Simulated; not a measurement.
**Si$_{16}$O: nudged elastic band (part 2 of 2)**

The same run, continued: Si$_{16}$O (defect cell, 17 atoms in the cell); DFT PBE, scalar-relativistic, plane waves, PAW, PAW set soft_1, spin-polarised; cutoff 420 eV, 2×2×2 k-mesh, Gaussian smearing of 0.05 eV, collinear spins. It belongs to a series of runs on one base structure; here: band between the two ends.

Geometry of the input (Å; fractional positions):
```
0.0000  5.4300  5.4300
5.4300  0.0000  5.4300
5.4300  5.4300  0.0000
Si -0.0051  -0.0050  -0.0022
Si 0.1123  0.0749  0.1658
Si 0.0000  -0.0575  0.5370
Si 0.1223  0.1059  0.6244
Si -0.0481  0.5442  0.0051
Si 0.1192  0.6255  0.1220
Si -0.0075  0.4814  0.4980
Si 0.1255  0.5710  0.6489
Si 0.4687  0.0472  -0.0080
Si 0.6189  0.1377  0.1248
Si 0.4964  -0.0033  0.4989
Si 0.6250  0.1213  0.6206
Si 0.4927  0.5132  -0.0053
Si 0.5808  0.6757  0.1171
Si 0.4968  0.4971  0.4922
Si 0.6183  0.6221  0.6206
O  0.9316  0.3096  0.1873
```

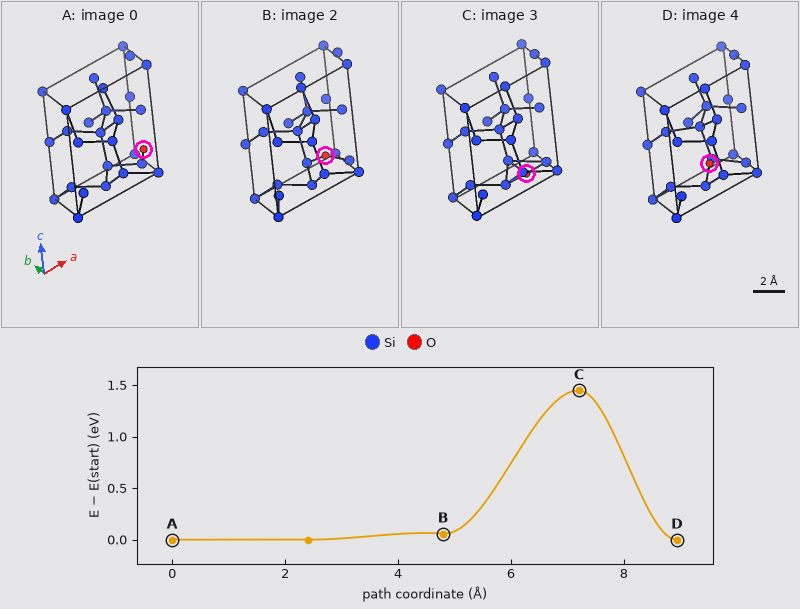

**Figure 1.** Images of the last band (counted from 0; ball-and-stick, reduced simulation cell, seen at an oblique angle), with the moving atom and its periodic copies ringed, above the energy along the path; the line is a cubic interpolation that uses the forces. The highest image is number 3, 1.449 eV above the start and 1.449 eV above the end (the climbing image); start and end have the same energy. The path is 8.95 Å long, and O17 moves most (2.57 Å). The band converged in 56 iterations.

```
NEB image 1
preconditioner: auto → Resta (q_TF=auto, 2.118 Å⁻¹)  ε∞=5.6  [insulator: Δε(μ)=0.623 eV  Ē_g=7.957 eV  σ=0.050 eV  W_gap=1.00  n_scr=58 (ndim 8)  ℏωp=17.1 eV  f_vac=0.000  D(μ)=0.00/eV (n_scr^D=0)  ε∞_Penn≈5.6]
spin=Collinear: Resta preconditioning applied to the charge; magnetization (m = ρ↑ − ρ↓) channel mixes plain (no charge-response kernel on spin).
NEB image 2
preconditioner: auto → Resta (q_TF=auto, 2.118 Å⁻¹)  ε∞=5.6  [insulator: Δε(μ)=0.563 eV  Ē_g=8.001 eV  σ=0.050 eV  W_gap=1.00  n_scr=58 (ndim 8)  ℏωp=17.1 eV  f_vac=0.000  D(μ)=0.00/eV (n_scr^D=0)  ε∞_Penn≈5.6]
spin=Collinear: Resta preconditioning applied to the charge; magnetization (m = ρ↑ − ρ↓) channel mixes plain (no charge-response kernel on spin).
NEB image 3
preconditioner: auto → Kerker (q_TF=auto, 2.118 Å⁻¹)  [metal: Δε(μ)=0.039 eV  Ē_g=8.068 eV  σ=0.050 eV  W_gap=0.42  n_scr=58 (ndim 8)  ℏωp=17.1 eV  f_vac=0.000  D(μ)=4.85/eV (n_scr^D=26)]
spin=Collinear: Kerker preconditioning applied to the charge; magnetization (m = ρ↑ − ρ↓) channel mixes plain (no charge-response kernel on spin).
NEB image 1
NSCF: frozen V_eff on 8 k-points
NEB image 2
NSCF: frozen V_eff on 8 k-points
NEB image 3
NSCF: frozen V_eff on 8 k-points
the band table was solved once a step of the walk had ended and its energy, with any forces and stress, was formed, with the checks that follow a solve (2281 applications of the Hamiltonian). They found nothing against the state; the energy, forces and stress were not computed again (output.eigenvalues in the input reference)
NEB image 3, as the band closes
spin=Collinear: Kerker preconditioning applied to the charge; magnetization (m = ρ↑ − ρ↓) channel mixes plain (no charge-response kernel on spin).
NEB point 1 about image 3
preconditioner: auto → Resta (q_TF=auto, 2.118 Å⁻¹)  ε∞=5.5  [insulator: Δε(μ)=0.051 eV  Ē_g=8.064 eV  σ=0.050 eV  W_gap=0.53  n_scr=58 (ndim 8)  ℏωp=17.1 eV  f_vac=0.000  D(μ)=4.33/eV (n_scr^D=14)  ε∞_Penn≈5.5]
spin=Collinear: Resta preconditioning applied to the charge; magnetization (m = ρ↑ − ρ↓) channel mixes plain (no charge-response kernel on spin).
NEB point 2 about image 3
preconditioner: auto → Kerker (q_TF=auto, 2.118 Å⁻¹)  [metal: Δε(μ)=0.042 eV  Ē_g=8.075 eV  σ=0.050 eV  W_gap=0.45  n_scr=58 (ndim 8)  ℏωp=17.1 eV  f_vac=0.000  D(μ)=4.72/eV (n_scr^D=14)]
spin=Collinear: Kerker preconditioning applied to the charge; magnetization (m = ρ↑ − ρ↓) channel mixes plain (no charge-response kernel on spin).
NEB point 3 about image 3
preconditioner: auto → Kerker (q_TF=auto, 2.118 Å⁻¹)  [metal: Δε(μ)=0.028 eV  Ē_g=8.061 eV  σ=0.050 eV  W_gap=0.31  n_scr=58 (ndim 8)  ℏωp=17.1 eV  f_vac=0.000  D(μ)=5.21/eV (n_scr^D=26)]
spin=Collinear: Kerker preconditioning applied to the charge; magnetization (m = ρ↑ − ρ↓) channel mixes plain (no charge-response kernel on spin).
NEB point 4 about image 3
preconditioner: auto → Resta (q_TF=auto, 2.118 Å⁻¹)  ε∞=5.5  [insulator: Δε(μ)=0.080 eV  Ē_g=8.069 eV  σ=0.050 eV  W_gap=0.74  n_scr=58 (ndim 8)  ℏωp=17.1 eV  f_vac=0.000  D(μ)=2.96/eV (n_scr^D=14)  ε∞_Penn≈5.5]
spin=Collinear: Resta preconditioning applied to the charge; magnetization (m = ρ↑ − ρ↓) channel mixes plain (no charge-response kernel on spin).
NEB point 5 about image 3
preconditioner: auto → Resta (q_TF=auto, 2.118 Å⁻¹)  ε∞=5.5  [insulator: Δε(μ)=0.110 eV  Ē_g=8.071 eV  σ=0.050 eV  W_gap=0.88  n_scr=58 (ndim 8)  ℏωp=17.1 eV  f_vac=0.000  D(μ)=1.67/eV (n_scr^D=0)  ε∞_Penn≈5.5]
spin=Collinear: Resta preconditioning applied to the charge; magnetization (m = ρ↑ − ρ↓) channel mixes plain (no charge-response kernel on spin).
NEB point 6 about image 3
preconditioner: auto → Resta (q_TF=auto, 2.118 Å⁻¹)  ε∞=5.5  [insulator: Δε(μ)=0.073 eV  Ē_g=8.074 eV  σ=0.050 eV  W_gap=0.70  n_scr=58 (ndim 8)  ℏωp=17.1 eV  f_vac=0.000  D(μ)=3.32/eV (n_scr^D=14)  ε∞_Penn≈5.5]
spin=Collinear: Resta preconditioning applied to the charge; magnetization (m = ρ↑ − ρ↓) channel mixes plain (no charge-response kernel on spin).
NEB point 7 about image 3
preconditioner: auto → Kerker (q_TF=auto, 2.118 Å⁻¹)  [metal: Δε(μ)=0.026 eV  Ē_g=8.067 eV  σ=0.050 eV  W_gap=0.29  n_scr=58 (ndim 8)  ℏωp=17.1 eV  f_vac=0.000  D(μ)=5.26/eV (n_scr^D=26)]
spin=Collinear: Kerker prec
[...]
  atom   2  Si    -0.00013699     0.00040844     0.00045524
  atom   3  Si    -0.00048063    -0.00016611    -0.00002686
  atom   4  Si     0.00008543     0.00020828     0.00005137
  atom   5  Si     0.00059769    -0.00011893     0.00039486
  atom   6  Si     0.00002727     0.00051720     0.00092956
  atom   7  Si    -0.00009641    -0.00009373     0.00008634
  atom   8  Si     0.00035805     0.00027690    -0.00011954
  atom   9  Si    -0.00002192    -0.00021251    -0.00041736
  atom  10  Si    -0.00032930     0.00026668     0.00032242
  atom  11  Si     0.00032393    -0.00015454    -0.00005230
  atom  12  Si     0.00000587     0.00031713     0.00027296
  atom  13  Si    -0.00182565     0.00163018     0.00224351
  atom  14  Si    -0.00007468     0.00175179     0.00203441
  atom  15  Si     0.00024034    -0.00043669    -0.00030470
  atom  16  Si    -0.00007041     0.00040615     0.00025945
  atom  17  O      0.00124143    -0.00455271    -0.00615124
  max |Σ_I F_I| component: 1.02e-4 eV/Å
--- Band table (eV; the first three rows and the last of 16) ---
  k-point 0 ↑: bands = ["-14.2397", "-5.3311", "-3.8507", "-3.3663", "-3.2377", "-2.8211", "-2.2555", "-2.0486", "-1.5151", "-1.4045", "-1.3724", "-1.1929", "-0.7224", "-0.7112", "-0.6929", "0.6417", "1.2281", "1.4581", "1.8849", "3.5934", "3.6058", "3.6100", "3.9723", "3.9786", "4.1715", "5.0958", "5.1733", "5.2117", "5.2221", "5.2764", "5.3086", "5.8993", "6.0647", "6.3667", "6.7565", "6.7932", "7.1021", "7.2914", "7.4171", "7.5834", "7.6615", "7.6752", "8.2290", "8.4164", "8.5653", "8.6995", "9.1626", "9.2556", "9.3650", "9.6910", "9.7223", "9.8129"]
  k-point 1 ↑: bands = ["-14.2393", "-4.7994", "-4.3672", "-3.7703", "-3.1817", "-2.8609", "-2.8188", "-2.7548", "-2.1815", "-0.9785", "-0.9166", "-0.0693", "0.0491", "0.0893", "0.2538", "1.5466", "1.5841", "1.6509", "2.5541", "2.5838", "2.8743", "2.8772", "2.9325", "3.1647", "3.2339", "3.9886", "4.1952", "4.2304", "4.2937", "4.6287", "4.8873", "5.2537", "5.6425", "5.6567", "6.5171", "7.2782", "7.8796", "7.9574", "8.0029", "8.2863", "8.4380", "8.5600", "9.1378", "9.7849", "9.9130", "9.9514", "10.5784", "10.6086", "10.7775", "10.8648", "10.9267", "11.0036"]
  k-point 2 ↑: bands = ["-14.2393", "-4.7993", "-4.3668", "-3.7702", "-3.1818", "-2.8607", "-2.8188", "-2.7548", "-2.1844", "-0.9788", "-0.9154", "-0.0679", "0.0493", "0.0895", "0.2570", "1.5452", "1.5849", "1.6496", "2.5544", "2.5827", "2.8748", "2.8767", "2.9326", "3.1650", "3.2310", "3.9893", "4.1951", "4.2309", "4.2932", "4.6285", "4.8875", "5.2539", "5.6425", "5.6569", "6.5192", "7.2745", "7.8787", "7.9587", "8.0020", "8.2867", "8.4378", "8.5599", "9.1405", "9.7809", "9.9138", "9.9531", "10.5816", "10.6089", "10.7766", "10.8639", "10.9269", "11.0058"]
  k-point 7 ↓: bands = ["-14.2391", "-4.9003", "-4.4692", "-3.5038", "-2.9889", "-2.9230", "-2.8116", "-2.7936", "-1.8464", "-1.5883", "-0.6134", "-0.1494", "0.0380", "0.0956", "0.1496", "0.6855", "1.5115", "1.7077", "2.5766", "2.7774", "2.8625", "2.9754", "3.1805", "3.2908", "3.6235", "4.1198", "4.2132", "4.2192", "4.3155", "4.8061", "4.9957", "5.4231", "5.4934", "5.8520", "6.1806", "7.6208", "7.7751", "7.9872", "8.0658", "8.1336", "8.3012", "8.4820", "8.5615", "9.4309", "9.8792", "10.0250", "10.0443", "10.2875", "10.7166", "10.9769", "10.9941", "11.2017"]
this run last wrote the band of iteration 56 to [file]; this run last wrote the band within `neb.f_tol` of iteration 37 to [file]
--- NEB band (5 images, 56 band iterations, 3193 SCF iterations) ---
  forward barrier  = 1.448807 eV
  backward barrier = 1.448644 eV
  lagrangian_above_aufbau_ev (what the smearing adds, to first order; not taken off the barriers): saddle image -0.003396 eV, end points -0.000000 and -0.000000 eV
  climbing image's point = of a kind that is not told: the force calls were inconclusive, a negative curvature could not be distinguished from the path's own, the only one lies far off the path, or fixed occupations may fill a level only in part (lowest curvatures found: -10.51 and 0.11 eV/Å²)
  0.19 of the way from image 0 to image 1 the energy stands 0.14 eV over every image's, off rest the climbing one's as moved across the path: a barrier can be hidden there
  energies are F+E_penalty+E_count in eV, relative to image 0
  image     s (Å)  Δ vs image 0  max|band force component| (eV/Å)     M (μB)  M_abs (μB)
      0    0.0000      0.000000                                 —    +0.0000      0.0000
      1    2.4018      0.000219                          3.969e-2    +0.0000      0.0000
      2    4.8032      0.059375                          4.036e-2    +0.0000      0.0000
  *   3    7.2047      1.448807                          4.311e-3    +0.0000      0.0000
      4    8.9455      0.000162                                 —    +0.0000      0.0000
  climbing-image geometry (image 3):
  cell:  # Å, volume = 320.2060 Å³
    - [0.0, 5.43, 5.43]
    - [5.43, 0.0, 5.43]
    - [5.43, 5.43, 0.0]
  atoms:
    - { symbol: Si, position: [-0.018154730915521528, -0.007972713631244714, 0.02270718782943546] }
    - { symbol: Si, position: [0.11269046602189628, 0.11409969794203637, 0.14498098406705365] }
    - { symbol: Si, position: [-0.008707198213806075, -0.010940630698974127, 0.5182732900066545] }
    - { symbol: Si, position: [0.10586112121258469, 0.1189314570008589, 0.648045363947147] }
    - { symbol: Si, position: [-0.00763522928642385, 0.4853866007230613, 0.01442309320952892] }
    - { symbol: Si, position: [0.105877540983014, 0.6187135356539186, 0.1478087344200661] }
    - { symbol: Si, position: [-0.018132869961379472, 0.49359379275324206, 0.5211111694068147] }
    - { symbol: Si, position: [0.11289603413975963, 0.6157639499555712, 0.6431084700930726] }
    - { symbol: Si, position: [0.4835047089550215, 0.0014073374694608676, 0.010434976564531628] }
    - { symbol: Si, position: [0.6066631025895257, 0.11453910926454902, 0.14503441702150072] }
    - { symbol: Si, position: [0.48005843494928646, -0.010892916791124557, 0.5183215920536388] }
    - { symbol: Si, position: [0.6168817250311922, 0.107890297551204, 0.6371213922256749] }
    - { symbol: Si, position: [0.48620120320112115, 0.4858875843679856, 0.01493746058273876] }
    - { symbol: Si, position: [0.5850723403181358, 0.640685049883012, 0.16958036480033578] }
    - { symbol: Si, position: [0.4837049656081942, 0.48120727558597043, 0.5302622284532985] }
    - { symbol: Si, position: [0.6066805334138143, 0.6158166657551423, 0.6435631740979653] }
    - { symbol: O, position: [0.741817174453586, 0.4837514347153311, 0.011975918720545042] }
```

### The last band as extended XYZ (Å, eV, eV/Å)
```
17
Lattice="0.0000 5.4300 5.4300 5.4300 0.0000 5.4300 5.4300 5.4300 0.0000" Properties=species:S:1:pos:R:3:forces:R:3 image=0 energy=-10738.87067
Si   -0.0391   -0.0395   -0.0551   -0.0039   0.0007  -0.0031
Si    1.3072    1.5101    1.0163    0.0097  -0.0027  -0.0007
Si    2.6041    2.9161   -0.3119    0.0004  -0.0031   0.0029
Si    3.9656    4.0548    1.2393   -0.0003   0.0002   0.0012
Si    2.9828   -0.2338    2.6939    0.0009   0.0023  -0.0081
Si    4.0590    1.3095    4.0438    0.0010  -0.0006   0.0030
Si    5.3179    2.6633    2.5735   -0.0005  -0.0017  -0.0027
Si    6.6239    4.2050    3.7820    0.0024  -0.0004  -0.0001
Si    0.2126    2.5012    2.8010   -0.0004   0.0006  -0.0026
Si    1.4251    4.0382    4.1083    0.0019   0.0014   0.0002
Si    2.6910    5.4048    2.6774    0.0001   0.0013  -0.0003
Si    4.0287    6.7636    4.0522   -0.0012  -0.0027   0.0039
Si    2.7575    2.6462    5.4616    0.0004   0.0003   0.0016
Si    4.3048    3.7894    6.8225   -0.0008   0.0015  -0.0008
Si    5.3721    5.3706    5.3972   -0.0033   0.0034   0.0018
Si    6.7480    6.7275    6.7358    0.0006  -0.0007   0.0004
O     2.6984    6.0756    6.7397   -0.0071   0.0001   0.0035
17
Lattice="0.0000 5.4300 5.4300 5.4300 0.0000 5.4300 5.4300 5.4300 0.0000" Properties=species:S:1:pos:R:3:forces:R:3 image=1 energy=-10738.87046
Si    0.1333   -0.0060   -0.1299    0.0030   0.0003  -0.0039
Si    1.3997    1.4584    1.2223   -0.0040   0.0040   0.0064
Si    2.6952    2.8827   -0.1135   -0.0028   0.0008   0.0038
Si    4.1332    4.1569    1.2364    0.0042   0.0040   0.0009
Si    2.4737    0.1114    2.7702   -0.0161  -0.0133  -0.0007
Si    4.2577    1.2077    3.7618    0.0009  -0.0080   0.0006
Si    5.5102    2.8227    2.5961   -0.0024  -0.0072   0.0002
Si    6.5755    4.2466    4.1793    0.0026   0.0048  -0.0052
Si    0.0702    2.7904    2.5740    0.0027  -0.0019  -0.0039
Si    1.4888    4.0917    3.9097    0.0003  -0.0020   0.0025
Si    2.7621    5.5301    2.5590   -0.0023   0.0004   0.0034
Si    4.0287    6.9600    3.9256    0.0072   0.0028  -0.0022
Si    2.8512    2.5450    5.0523    0.0005   0.0051   0.0042
Si    4.1521    3.8686    6.4603   -0.0376  -0.0197   0.0045
Si    5.2394    5.6573    5.4686   -0.0006  -0.0026  -0.0043
Si    6.8550    6.9089    6.6339    0.0024   0.0021  -0.0038
O     2.7619    4.1481    7.3352    0.0420   0.0305  -0.0025
17
Lattice="0.0000 5.4300 5.4300 5.4300 0.0000 5.4300 5.4300 5.4300 0.0000" Properties=species:S:1:pos:R:3:forces:R:3 image=2 energy=-10738.81130
Si   -0.1302    0.0220   -0.2061    0.0328   0.0209   0.0016
Si    1.5031    1.1786    1.0350   -0.0284   0.0306   0.0602
Si    2.7538    2.6385   -0.3257   -0.0164   0.0329   0.0549
Si    3.9553    4.0486    1.1201    0.0589   0.0107   0.0255
Si    2.7028    0.2290    2.7907   -0.0125  -0.0045  -0.0011
Si    3.8972    1.6613    4.2024    0.0391  -0.0395  -0.0415
Si    5.2515    2.7225    2.5667    0.0500  -0.0119   0.0244
Si    6.8099    4.0099    3.7668   -0.0031   0.0381   0.0275
Si    0.1412    2.4631    2.4245   -0.0123   0.0655   0.0488
Si    1.1937    4.0504    3.8652    0.0477  -0.0004   0.0275
Si    2.5661    5.3666    2.4795    0.0307   0.0167   0.0172
Si    4.0630    6.6656    3.7401   -0.0076   0.0353   0.0533
Si    2.4572    2.9510    5.5343    0.0731  -0.0465  -0.0486
Si    4.3220    3.9279    6.5479    0.0200   0.0396   0.0197
Si    5.4493    5.3482    5.0944    0.0128   0.0311   0.0519
Si    6.5806    6.7520    6.6432    0.0532   0.0297  -0.0166
O     4.1995    5.0231    7.8266   -0.3380  -0.2482  -0.3048
17
Lattice="0.0000 5.4300 5.4300 5.4300 0.0000 5.4300 5.4300 5.4300 0.0000" Properties=species:S:1:pos:R:3:forces:R:3 image=3 energy=-10737.42187
Si    0.0800    0.0247   -0.1419    0.0002   0.0000  -0.0001
Si    1.4068    1.3992    1.2315   -0.0001   0.0004   0.0005
Si    2.7548    2.7669   -0.1067   -0.0005  -0.0002   0.0000
Si    4.1647    4.0937    1.2206    0.0001   0.0002   0.0001
Si    2.7140    0.0369    2.5942    0.0006  -0.0001   0.0004
Si    4.1622    1.3775    3.9345    0.0000   0.0005   0.0009
Si    5.5098    2.7312    2.5818   -0.0001  -0.0001   0.0001
Si    6.8357    4.1051    3.9566    0.0004   0.0003  -0.0001
Si    0.0643    2.6821    2.6331    0.0000  -0.0002  -0.0004
Si    1.4095    4.0817    3.9161   -0.0003   0.0003   0.0003
Si    2.7553    5.4212    2.5476    0.0003  -0.0002  -0.0001
Si    4.0454    6.8092    3.9355    0.0000   0.0003   0.0003
Si    2.7195    2.7212    5.2784   -0.0018   0.0016   0.0022
Si    4.3997    4.0978    6.6559   -0.0001   0.0018   0.0020
Si    5.4923    5.5058    5.2395    0.0002  -0.0004  -0.0003
Si    6.8384    6.7888    6.6382   -0.0001   0.0004   0.0003
O     2.6918    4.0931    6.6548    0.0012  -0.0046  -0.0062
17
Lattice="0.0000 5.4300 5.4300 5.4300 0.0000 5.4300 5.4300 5.4300 0.0000" Properties=species:S:1:pos:R:3:forces:R:3 image=4 energy=-10738.87051
Si    0.0123   -0.1067   -0.1160    0.0013   0.0020  -0.0010
Si    1.4021    1.2487    1.2165   -0.0021   0.0009   0.0024
Si    2.7696    2.6794   -0.0483    0.0021  -0.0005  -0.0027
Si    4.0935    4.0504    1.3240   -0.0024  -0.0024   0.0021
Si    2.7532   -0.0224    2.6776    0.0045  -0.0017  -0.0079
Si    4.1050    1.3066    4.0085    0.0026  -0.0032  -0.0016
Si    5.4581    2.7827    2.7549    0.0050  -0.0039  -0.0017
Si    6.8485    4.1174    4.1080    0.0002   0.0018  -0.0005
Si   -0.1328    2.5576    2.4308   -0.0010   0.0011  -0.0085
Si    1.1575    3.9627    3.7685    0.0019   0.0024  -0.0020
Si    2.7387    5.3886    2.7017   -0.0061   0.0065  -0.0008
Si    4.1302    6.7355    4.0447   -0.0011  -0.0017   0.0006
Si    2.5641    2.6573    5.0859   -0.0063   0.0024   0.0108
Si    4.3058    4.3398    6.7606   -0.0215  -0.0138  -0.0034
Si    5.7131    5.6716    5.4707   -0.0034  -0.0064  -0.0172
Si    7.0039    7.0065    6.8802    0.0008  -0.0048   0.0038
O     3.4497    4.0382    5.3655    0.0256   0.0213   0.0277
```

### Results in brief

- outcome: converged
- highest image above the start: 1.449 eV
- highest image above the end: 1.449 eV
- electrons treated: 70
- wall time: 30 min (CPU time 53 min)
- peak memory: 1.4 GiB

### Notes

Notes on the run: spin is on but no starting moments are given. The k-point mesh may be coarse for a cell of this size, so the results may not be converged.

Hardware: 2 threads of AMD EPYC 7R43 (Zen 3). The host was shared with other jobs. The program was a development build.
